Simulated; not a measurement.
## Geometry relaxation of Cd

The run: geometry relaxation of Cd (Im-3m, 1 atom in the cell). Method and program: DFT, PBE, PAW with the program's default frozen-core files, scalar-relativistic, no spin polarisation.

The structure was built on a prototype by a generator; it need not be a known phase. It belongs to a series of runs on one base structure; here: bcc relaxed, PAW files. Figures and captions count atoms from 1; the log counts them from 0 in places.

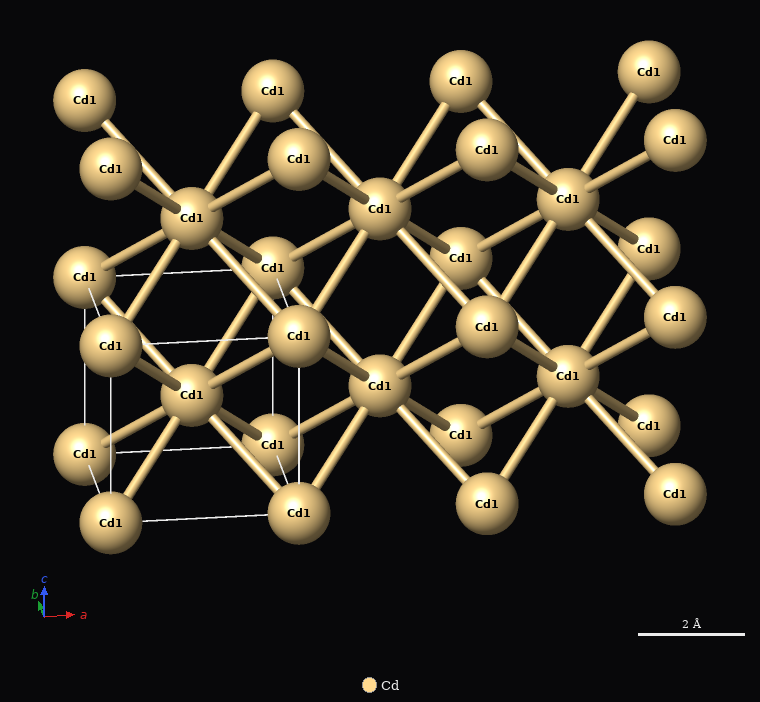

Fig. 1: The structure as given in the input (ball-and-stick view of the cell 2 times as large as that of the calculation, set on its symmetry axes, repeated 3 × 1 × 2, seen at an oblique angle; atoms are numbered from 1 in the order of the input). Near neighbours in the crystal (not all of them lie inside the picture): Cd has 8 Cd at 3.11 Å.

### Input
```yaml
crystal:
  lattice:
    - [-1.7942719145, 1.7942719145, 1.7942719145]
    - [1.7942719145, -1.7942719145, 1.7942719145]
    - [1.7942719145, 1.7942719145, -1.7942719145]
  atoms:
    - { symbol: Cd, position: [0.0, 0.0, 0.0] }
kpoints:
  mp_grid: { grid: [16, 16, 16] }
scf:
  occupations: { method: fermi_dirac, width: 0.05 }
hamiltonian:
  xc: pbe
  pseudopotentials: { kind: paw }
output:
  forces: true
  stress: true
  write_density: true
  write_potential: true
  elf: true
  volumetric_format: npy
relax:
  f_tol: 0.005
  max_steps: 40
  cell: {}
```

Command:
```bash
dft run input.yaml --threads 1 --pin off --max-ram 3072MiB --backend cpu --events-out ev --progress --plain --runs-dir out
```

### What the program printed
```
Engine: dft, aarch64-unknown-linux-gnu
Pseudopotentials: kind: paw
Pseudopotential: Cd, paw, valence charge 20, recommended cutoff 420 eV (normal), Cd.paw
Functional definition: PBE
  parameter kappa = 0.804
  parameter beta = 0.06672455060314922
  exchange = pbe_x(kappa = kappa, mu = beta*pi^2/3)
  correlation = pbe_c(beta = beta)
Crystal: 1 atoms, lattice volume = 23.106 Å³
Basis set: ecut = 420 eV, 429 PW (Γ), exchange–correlation on 48×48×48 points (8 copies of the dense FFT grid, shifted against one another)
Bands: 14, of which v1, the nominal top of the filled ones, is band 10 counted from 1 (9 counted from 0)
Symmetry: 48 space group operations
Space group: Im-3m (ITA 229), of the structure as read, at distance tolerance 2.8e-5 Å
k-points: 145 of 4096
Non-local potential: Cd, projectors of the file, l = 0: 3, l = 1: 2, l = 2: 2, l = 3: 1
PAW form: soft (Blöchl's): semilocal exchange-correlation on the pseudo side does not see the compensation charge
PAW one-centre angular grid: Cd, 590 points (default); XC on 64 Gauss nodes
Initial density: superposition of atomic densities (neutral atoms: chi_scale 0, normalization atom), corrected by the library's trained network
Initial wavefunctions: pseudopotential atomic-orbital guess
Functional: x = pbe(κ = 0.804, μ = 0.2195149727645171), c = pbe(β = 0.06672455060314922)
SCF iter   1: F=—  HF=-8254.400272 eV  |F-HF|=—  |Δ(HF+E_count)|=         —  Δρ=5.80e-4  dr2=6.42e-5  ethr=1.77e-3  ⟨swp⟩=5.5  Hψ=10412  notcnv=0
preconditioner: auto → none  [insulator: Δε(μ)=0.161 eV  Ē_g=16.162 eV  σ=0.050 eV  W_gap=0.66  n_scr=12 (ndim 8)  ℏωp=26.8 eV  f_vac=0.000  D(μ)=0.22/eV (n_scr^D=0)  ε∞_Penn≈3.7]
SCF iter   2: F=—  HF=-8254.400418 eV  |F-HF|=—  |Δ(HF+E_count)|=   1.46e-4  Δρ=3.00e-4  dr2=7.63e-6  ethr=3.21e-7  ⟨swp⟩=2.8  Hψ=4591  notcnv=0
SCF iter   3: F=—  HF=-8254.400425 eV  |F-HF|=—  |Δ(HF+E_count)|=   7.02e-6  Δρ=1.19e-4  dr2=1.71e-6  ethr=3.82e-8  ⟨swp⟩=2.2  Hψ=3019  notcnv=0
iter 4 did not close the SCF: its close was put off for the readings that it lacked (scf_convergence_deferred on its scf_iter line)
SCF iter   4: F=-8254.400428 eV  HF=-8254.400428 eV  |F-HF|=1.35e-8  |Δ(HF+E_count)|=   2.33e-6  Δρ=1.13e-5  dr2=1.39e-8  ethr=8.56e-9  ⟨swp⟩=2.1  Hψ=2765  notcnv=0
iter 5 did not close the SCF: its close was put off for the readings that it lacked (scf_convergence_deferred on its scf_iter line)
SCF iter   5: F=-8254.400428 eV  HF=-8254.400428 eV  |F-HF|=7.04e-10  |Δ(HF+E_count)|=   1.81e-8  Δρ=1.84e-6  dr2=6.94e-10  ethr=6.95e-11  ⟨swp⟩=2.0  Hψ=2899  notcnv=0
SCF iter   6: F=-8254.400428 eV  HF=-8254.400428 eV  |F-HF|=1.46e-11  |Δ(HF+E_count)|=  2.73e-10  Δρ=2.77e-7  dr2=1.50e-11  ethr=3.47e-12  ⟨swp⟩=4.0  Hψ=8475  notcnv=0
SCF 1 converged in 6 iterations: F = -8254.400428 eV  dr2 = 1.50e-11
  greatest PAW one-centre occupation: 1.000 electrons in one spin orbital (limit 2), on the Cd atom at site 0 (counted from 0), in its partial waves of l = 0
relax step   1: F+E_penalty+E_count = -8254.40042778 eV  Δ(F+E_penalty+E_count) = +0.000e0 eV  max|allowed force component| = 0.000e0 eV/Å  Δτ_max = 0.0000 Å  P = +0.392 GPa  Ω = 23.106 Å³  (6 SCF iters, dr2 threshold 1.00e-7 eV, accepted)
Crystal: 1 atoms, lattice volume = 23.294 Å³
Basis set: ecut = 420 eV, 459 PW (Γ), exchange–correlation on 48×48×48 points (8 copies of the dense FFT grid, shifted against one another)
Initial density: handed on by an earlier stage of this run
Initial wavefunctions: those handed on with the density
iter 1 solved again at ethr=1.09e-7 eV; its pass at ethr=3.10e-3 eV (dr2=2.18e-5 eV) is discarded
SCF iter   1: F=—  HF=-8254.400637 eV  |F-HF|=—  |Δ(HF+E_count)|=         —  Δρ=3.43e-4  dr2=3.20e-5  ethr=1.09e-7  ⟨swp⟩=2.1  Hψ=13581  notcnv=0
preconditioner: auto → none  [insulator: Δε(μ)=0.153 eV  Ē_g=16.104 eV  σ=0.050 eV  W_gap=0.64  n_scr=12 (ndim 8)  ℏωp=26.7 eV  f_vac=0.000  D(μ)=0.22/eV (n_scr^D=0)  ε∞_Penn≈3.7]
SCF iter   2: F=—  HF=-8254.400627 eV  |F-HF|=—  |Δ(HF+E_count)|=   9.51e-6  Δρ=1.48e-4  dr2=2.38e-6  ethr=1.09e-7  ⟨swp⟩=2.0  Hψ=2932  notcnv=0
SCF iter   3: F=—  HF=-8254.400626 eV  |F-HF|=—  |Δ(HF+E_count)|=   7.51e-7  Δρ=4.53e-5  dr2=3.89e-7  ethr=1.19e-8  ⟨swp⟩=2.6  Hψ=3738  notcnv=0
SCF iter   4: F=-8254.400626 eV  HF=-8254.400626 eV  |F-HF|=2.73e-9  |Δ(HF+E_count)|=   1.71e-8  Δρ=9.53e-6  dr2=1.34e-8  ethr=5.00e-10  ⟨swp⟩=6.3  Hψ=9345  notcnv=0
SCF 2 converged in 4 iterations: F = -8254.400626 eV  dr2 = 1.34e-8
relax step   2: F+E_penalty+E_count = -8254.40062648 eV  Δ(F+E_penalty+E_count) = -1.987e-4 eV  max|allowed force component| = 0.000e0 eV/Å  Δτ_max = 0.0000 Å  P = +0.069 GPa  Ω = 23.294 Å³  energy of the carried Pulay correction = -6.941e-5 eV  (4 SCF iters, dr2 threshold 1.00e-7 eV, accepted)
Crystal: 1 atoms, lattice volume = 23.334 Å³
iter 1 solved again at ethr=5.47e-9 eV; its pass at ethr=3.10e-3 eV (dr2=1.09e-6 eV) is discarded
SCF iter   1: F=—  HF=-8254.400621 eV  |F-HF|=—  |Δ(HF+E_count)|=         —  Δρ=7.50e-5  dr2=1.58e-6  ethr=5.47e-9  ⟨swp⟩=2.1  Hψ=13519  notcnv=0
preconditioner: auto → none  [insulator: Δε(μ)=0.152 eV  Ē_g=16.088 eV  σ=0.050 eV  W_gap=0.64  n_scr=12 (ndim 8)  ℏωp=26.6 eV  f_vac=0.000  D(μ)=0.22/eV (n_scr^D=0)  ε∞_Penn≈3.7]
SCF iter   2: F=—  HF=-8254.400621 eV  |F-HF|=—  |Δ(HF+E_count)|=   6.45e-7  Δρ=3.49e-5  dr2=1.34e-7  ethr=5.47e-9  ⟨swp⟩=2.0  Hψ=2903  notcnv=0
SCF iter   3: F=—  HF=-8254.400620 eV  |F-HF|=—  |Δ(HF+E_count)|=   3.12e-8  Δρ=1.17e-5  dr2=2.56e-8  ethr=5.87e-11  ⟨swp⟩=6.9  Hψ=9577  notcnv=0
SCF iter   4: F=-8254.400621 eV  HF=-8254.400621 eV  |F-HF|=2.27e-10  |Δ(HF+E_count)|=   1.66e-9  Δρ=3.90e-6  dr2=2.55e-9  ethr=5.87e-11  ⟨swp⟩=5.7  Hψ=8068  notcnv=0
SCF 3 converged in 4 iterations: F = -8254.400621 eV  dr2 = 2.55e-9
relax step   3: F+E_penalty+E_count = -8254.40062050 eV  Δ(F+E_penalty+E_count) = +5.976e-6 eV  max|allowed force component| = 0.000e0 eV/Å  Δτ_max = 0.0000 Å  P = +0.002 GPa  Ω = 23.334 Å³  energy of the carried Pulay correction = -8.416e-5 eV  (4 SCF iters, dr2 threshold 1.17e-8 eV, accepted)
Initial wavefunctions: pseudopotential atomic-orbital guess (no wavefunctions were taken with the density)
iter 1 solved again at ethr=5.23e-10 eV; its pass at ethr=3.10e-3 eV (dr2=1.05e-7 eV) is discarded
SCF iter   1: F=—  HF=-8254.400704 eV  |F-HF|=—  |Δ(HF+E_count)|=         —  Δρ=2.61e-5  dr2=3.11e-8  ethr=5.23e-10  ⟨swp⟩=3.9  Hψ=16577  notcnv=0
preconditioner: auto → none  [insulator: Δε(μ)=0.152 eV  Ē_g=16.087 eV  σ=0.050 eV  W_gap=0.64  n_scr=12 (ndim 8)  ℏωp=26.6 eV  f_vac=0.000  D(μ)=0.22/eV (n_scr^D=0)  ε∞_Penn≈3.7]
SCF iter   2: F=—  HF=-8254.400704 eV  |F-HF|=—  |Δ(HF+E_count)|=   2.21e-7  Δρ=1.09e-5  dr2=7.87e-9  ethr=1.55e-10  ⟨swp⟩=2.0  Hψ=3186  notcnv=0
SCF iter   3: F=—  HF=-8254.400704 eV  |F-HF|=—  |Δ(HF+E_count)|=   6.30e-9  Δρ=4.13e-6  dr2=1.74e-9  ethr=3.93e-11  ⟨swp⟩=2.0  Hψ=2870  notcnv=0
SCF iter   4: F=—  HF=-8254.400704 eV  |F-HF|=—  |Δ(HF+E_count)|=  9.28e-11  Δρ=6.41e-7  dr2=1.68e-11  ethr=8.69e-12  ⟨swp⟩=2.0  Hψ=3238  notcnv=0
SCF iter   5: F=-8254.400704 eV  HF=-8254.400704 eV  |F-HF|=1.82e-12  |Δ(HF+E_count)|=  6.73e-11  Δρ=2.02e-8  dr2=4.41e-14  ethr=1.00e-12  ⟨swp⟩=4.6  Hψ=6502  notcnv=0
SCF 4 converged in 5 iterations: F = -8254.400704 eV  dr2 = 4.41e-14
relax step   4: F+E_penalty+E_count = -8254.40070358 eV  Δ(F+E_penalty+E_count) = -8.308e-5 eV  max|allowed force component| = 0.000e0 eV/Å  Δτ_max = 0.0000 Å  P = +0.000 GPa  Ω = 23.334 Å³  stress off target by 4.02e-5 GPa  SCF on the basis re-selected at this cell (its energy is not comparable with the rows above)  (5 SCF iters)
```

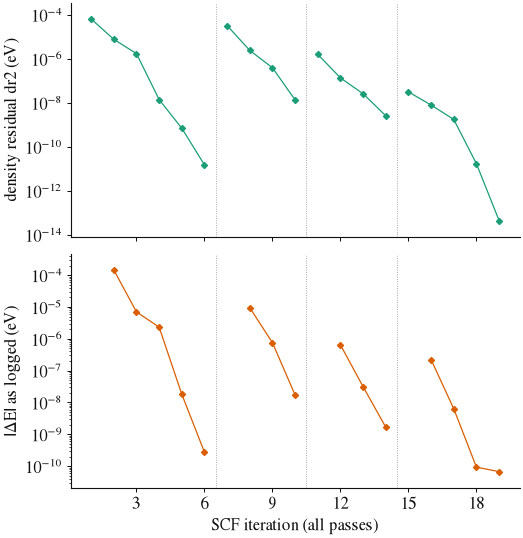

Fig. 2: Convergence of the self-consistent field: density residual dr2 and size of the energy change against the SCF iteration. The dotted lines part the SCF passes of the relaxation: geometry steps, rejected trials and re-solves on a re-selected basis. The passes take 6, 4, 4 and 5 iterations.

```
basis re-selected at this cell: Δ(F+E_penalty+E_count) = -8.308e-5 eV, ΔP = -0.002 GPa vs the last step (what re-selecting the basis moved, of the pressure what is left beyond the Pulay correction that the steps carried, after the strain that the cell walked since its last selection, with what the two solves' SCF thresholds leave and, on support functions, any second-order correction that the steps lacked; it is no measure of the basis error at this ecutwfc). This SCF's stress stands 4.02e-5 GPa from its target on what of the cell is left free (relax.cell.stress_tol is 5.00e-2 GPa) and its largest allowed force component is 0.00e0 eV/Å (relax.f_tol is 5.00e-3 eV/Å): within both
SCF converged after 5 iterations
Free energy (F): -8254.400704 eV
Harris-Foulkes:  -8254.400704 eV  (|F-HF|=1.82e-12)
Internal energy: -8254.398629 eV  (E = F + TS)
E sigma→0 (E₀):  -8254.399666 eV
Entropy (-TS):   -0.002075 eV (-2.075 meV/atom)
Fermi energy:    13.284009 eV
--- Per-component energies (eV) ---
  E_band       = -418.657595
  E_kinetic    = 504.666747
  E_local      = -3047.076347  (includes V_loc(G=0)·N_el)
  E_nonlocal   = 32.167872
  E_hartree    = 1426.117854
  E_xc         = -176.873884
  E_vxc        = -221.809886  (∫ρ·V_xc dr)
  E_paw        = -4082.330722  (= ΣΔE_a)
  E_vpaw       = -538.841711  (= ΣTr[D̂ρ^β])
  E_aug_tail   = 0.000014  (compensation charges beyond the density's cutoff)
  E_ewald      = -2911.070163
  E_smearing   = -0.002075  (= −TS)
  E_closure    = 0.000000  (closes the sum)
  Σ components = -8254.400704   (vs F -8254.400704, Δ=0.00e0)
--- Forces (eV/Å), atoms counted from 1 ---
  atom   1  Cd    -0.00000000     0.00000000     0.00000000
  max |Σ_I F_I| component: 4.83e-32 eV/Å
--- Stress (GPa, compression-positive) ---
        0.000040      -0.000000       0.000000
       -0.000000       0.000040       0.000000
        0.000000       0.000000       0.000040
  P = ⅓ Tr σ = 0.0000 GPa (0.000 kbar)
--- Band table (eV; the first three rows and the last of 145) ---
  k-point 0: bands = ["-89.6265", "-50.6644", "-50.6644", "-50.6644", "4.1924", "4.1924", "4.1924", "4.7609", "4.7609", "4.9289", "27.8457", "27.8457", "27.8457", "28.6999"]
  k-point 1: bands = ["-89.6264", "-50.6654", "-50.6648", "-50.6643", "4.1814", "4.1965", "4.2252", "4.7484", "4.7613", "5.0316", "26.8896", "27.6025", "27.7452", "28.1002"]
  k-point 2: bands = ["-89.6262", "-50.6683", "-50.6659", "-50.6643", "4.1500", "4.1944", "4.3198", "4.7158", "4.7626", "5.3513", "24.6437", "26.6426", "26.9193", "27.5018"]
  k-point 144: bands = ["-89.6227", "-50.6863", "-50.6863", "-50.6863", "3.7725", "3.7725", "5.0508", "5.0508", "5.0508", "16.6279", "16.6279", "16.6279", "18.5214", "21.0705"]
--- Relaxed structure (3 steps of the walk, 3 accepted, 1 SCFs on fresh bases) ---
  F+E_penalty+E_count = -8254.40070358 eV   max|allowed force component| = 0.000e0 eV/Å   (the final SCF, on the basis selected at the relaxed cell)
  cell:  # Å, volume = 23.3339 Å³
    - [-1.8001514411200683, 1.8001514411200683, 1.8001514411200683]
    - [1.8001514411200683, -1.8001514411200683, 1.8001514411200683]
    - [1.8001514411200683, 1.8001514411200683, -1.8001514411200683]
  atoms:
    - { symbol: Cd, position: [0.0, 0.0, 0.0] }
```

### File rho_z.tsv
```
# z_ang	rho[e/angstrom^3]
# format = dft-planar-average/11
# lattice	-1.800151441	1.800151441	1.800151441
# lattice	1.800151441	-1.800151441	1.800151441
# lattice	1.800151441	1.800151441	-1.800151441
# sites	1
# site	48	0.000000000	0.000000000	0.000000000
0.000000	2.277895e0
0.129915	2.178010e0
0.259829	1.905400e0
0.389744	1.529180e0
0.519659	1.132269e0
0.649574	7.829376e-1
0.779488	5.181613e-1
0.909403	3.422370e-1
1.039318	2.373563e-1
1.169233	1.789142e-1
1.299147	1.472934e-1
1.429062	1.314565e-1
1.558977	1.266135e-1
1.688892	1.314565e-1
1.818806	1.472934e-1
1.948721	1.789142e-1
2.078636	2.373563e-1
2.208551	3.422370e-1
2.338465	5.181613e-1
2.468380	7.829376e-1
2.598295	1.132269e0
2.728210	1.529180e0
2.858124	1.905400e0
2.988039	2.178010e0
```

### File v_z.tsv
```
# z_ang	v_es[eV]	v_tot[eV]
# format = dft-planar-average/11
# xc	pbe
# density_cutoff_ev	1680
# datasets	Cd=:simpson_from_first_knot:soft
# lattice	-1.800151441	1.800151441	1.800151441
# lattice	1.800151441	-1.800151441	1.800151441
# lattice	1.800151441	1.800151441	-1.800151441
# sites	1
# site	48	0.000000000	0.000000000	0.000000000
0.000000	4.407884e0	-8.675240e0
0.129915	4.567755e0	-8.414228e0
0.259829	5.026532e0	-7.663877e0
0.389744	5.734614e0	-6.506766e0
0.519659	6.640158e0	-5.039714e0
0.649574	7.708054e0	-3.340930e0
0.779488	8.913594e0	-1.470408e0
0.909403	1.021462e1	4.907604e-1
1.039318	1.151713e1	2.394554e0
1.169233	1.266623e1	4.031027e0
1.299147	1.349512e1	5.204092e0
1.429062	1.393941e1	5.849058e0
1.558977	1.407015e1	6.045514e0
1.688892	1.393941e1	5.849058e0
1.818806	1.349512e1	5.204092e0
1.948721	1.266623e1	4.031027e0
2.078636	1.151713e1	2.394554e0
2.208551	1.021462e1	4.907604e-1
2.338465	8.913594e0	-1.470408e0
2.468380	7.708054e0	-3.340930e0
2.598295	6.640158e0	-5.039714e0
2.728210	5.734614e0	-6.506766e0
2.858124	5.026532e0	-7.663877e0
2.988039	4.567755e0	-8.414228e0
```

### Trajectory as extended XYZ (Å, eV, eV/Å), 4 frames, from step=1 to step=4
```
1
Lattice="-1.7943 1.7943 1.7943 1.7943 -1.7943 1.7943 1.7943 1.7943 -1.7943" Properties=species:S:1:pos:R:3:forces:R:3 step=1 energy=-8254.40043 pressure_GPa=0.39
Cd    0.0000    0.0000    0.0000    0.0000   0.0000   0.0000
1
Lattice="-1.7991 1.7991 1.7991 1.7991 -1.7991 1.7991 1.7991 1.7991 -1.7991" Properties=species:S:1:pos:R:3:forces:R:3 step=2 energy=-8254.40063 pressure_GPa=0.07
Cd    0.0000    0.0000    0.0000    0.0000   0.0000   0.0000
1
Lattice="-1.8002 1.8002 1.8002 1.8002 -1.8002 1.8002 1.8002 1.8002 -1.8002" Properties=species:S:1:pos:R:3:forces:R:3 step=3 energy=-8254.40062 pressure_GPa=0.00
Cd    0.0000    0.0000    0.0000    0.0000   0.0000   0.0000
1
Lattice="-1.8002 1.8002 1.8002 1.8002 -1.8002 1.8002 1.8002 1.8002 -1.8002" Properties=species:S:1:pos:R:3:forces:R:3 step=4 energy=-8254.40070 pressure_GPa=0.00
Cd    0.0000    0.0000    0.0000    0.0000   0.0000   0.0000
```

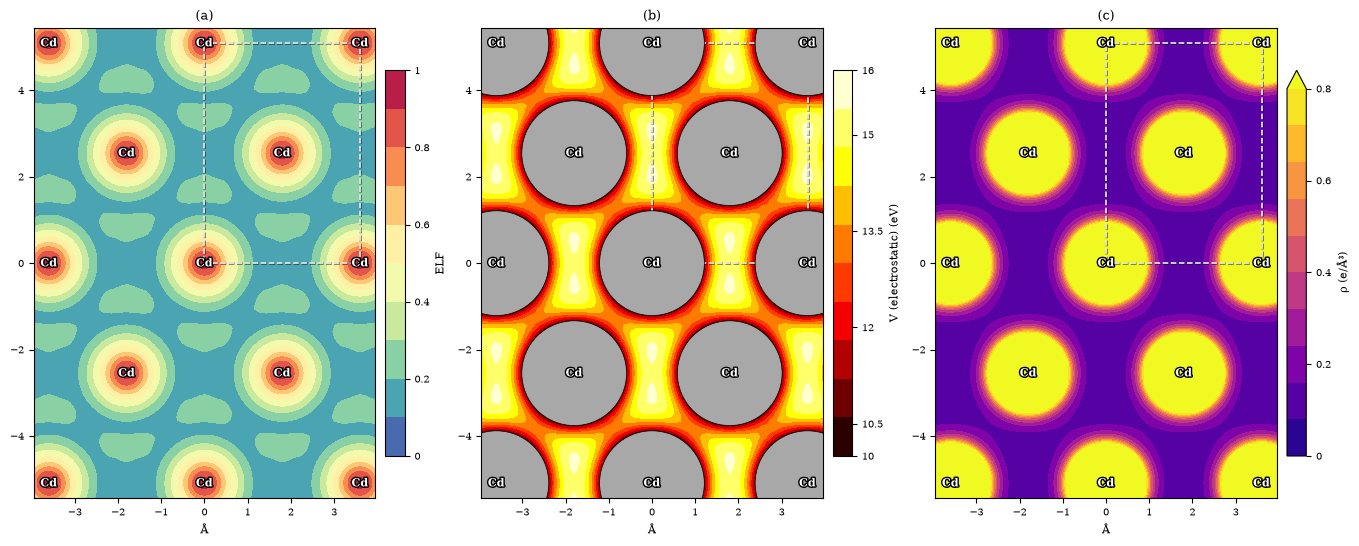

Fig. 3: (a) ELF; (b) electrostatic potential (local pseudopotential plus Hartree) felt by an electron; (c) valence charge density (pseudo) on the (11̄0) plane of the conventional cell. Grey discs, where drawn, cover atomic cores. Atoms in the plane: Cd. Cd–Cd (3.12 Å): ρ at the midpoint is about 0.15 e/Å³; the ELF is about 0.20 at the midpoint (no shared electron pair). Away from the nuclei the density in this plane falls to 0.09 e/Å³ at its lowest. The strong features right at Cd lie inside the PAW spheres (semicore, d or f shells) and say nothing about bonding. Outside the cores the potential energy rises away from the atoms and is highest about 1.9 Å from the nearest atoms; outside the discs it spans about 5 eV, and its zero is arbitrary. The fields are those of the smooth PAW valence density.

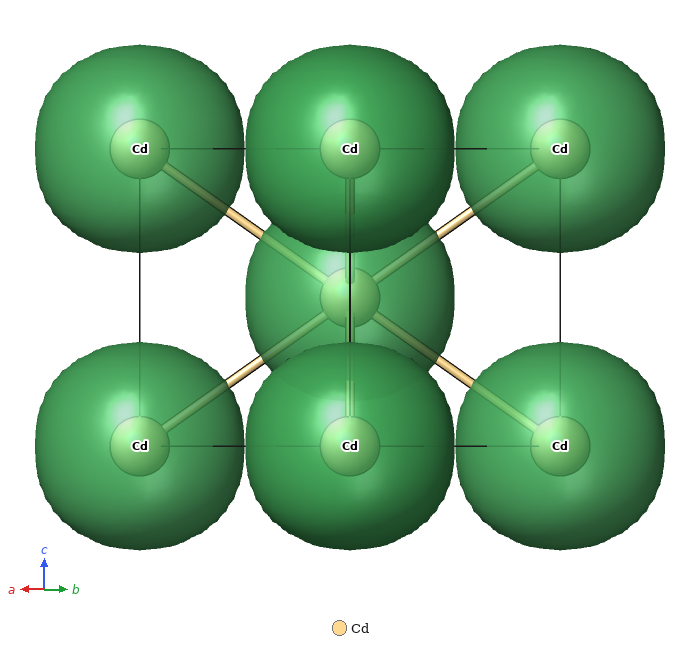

Fig. 4: Isosurface of the valence electron density at 0.2 e/Å³ (green), seen along [110]. Sticks mark near contacts. The outline is the cell set on symmetry axes. At this value the density breaks into separate islands; it holds about 90 % of the electrons treated as valence (semicore included). It is pinched off along the Cd–Cd (3.12 Å) contacts. On the grid the lowest density along these lines, outside the cores, is 0.15 e/Å³ (Cd–Cd, 3.12 Å).

### Key numbers

| quantity | value |
| --- | --- |
| outcome | converged |
| space group (tolerance 0.01 Å) | Im-3m (229) |
| electrons treated | 20 |
| free energy | −8254.4007 eV |
| Fermi energy | 13.284 eV |
| pressure | 0.00 GPa |
| final volume | 23.33 Å³ |
| largest force (length of the vector) at the end | under 0.001 eV/Å |
| final cell | a = 3.118 Å, b = 3.118 Å, c = 3.118 Å, α = 109.47°, β = 109.47°, γ = 109.47° |
| hardware | 1 thread of Arm Neoverse V2, 24 GiB of memory available, shared host |
| wall time | 7.1 s |
| peak memory | 0.32 GiB |
